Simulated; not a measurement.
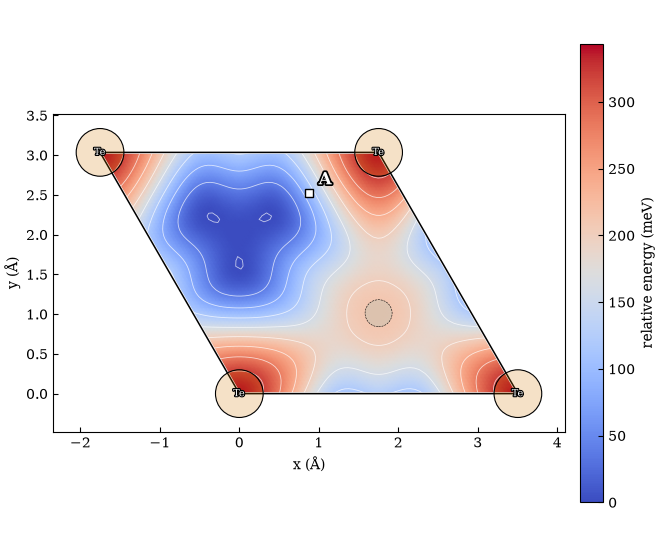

Cl on a two-dimensional sheet of Te₂Mo of the 1H type (3 atoms of substrate and one adsorbate in a 1 × 1 cell). Cl is moved over the surface cell; relaxed at each place: the height of the adsorbate's atoms; substrate rigid; the origin of the map has the adsorbate above Te2. Places are given modulo a cell vector. The map is drawn in real space over the plane of the surface. The scan uses a 6 × 6 grid; 10 points were computed and 26 follow by symmetry. Energies are in meV, from the lowest grid point. With one adsorbate in each 1 × 1 cell, its nearest image is 3.5 Å away, so neighbouring adsorbates interact. The calculation used DFT PBE+D3(BJ), scalar-relativistic, plane waves, PAW. Settings: cutoff 420 eV, k-mesh 9×9×1, gaussian smearing 0.05 eV, spin-polarised.

Drawn: a smooth colour map with a few white contour lines, labelled circles for the atoms of the top layer and small ones for the second layer, the outline of one cell of the plane, the point A. Between grid points the surface is interpolated.

Question: Which way does the force act at A, and how strong is it?

Answer: A, at (4/6, 5/6) of the cell vectors, is not a stationary point. The computed force is 0.32 eV/Å in the plane, pointing down and left in the picture (components −0.28 and −0.16 eV/Å).

PAW datasets: the set soft_1.

Cost: the run behind this (4 atoms in its input) needed 7.5 min of wall time on 2 threads of Intel Xeon 6975P-C (Granite Rapids). Launch command: `dft run input.yaml --threads 2 --pin off --max-ram 6144MiB --backend cpu --events-out ev --progress --plain --runs-dir out`. The host was shared with other jobs. The program was a development build.
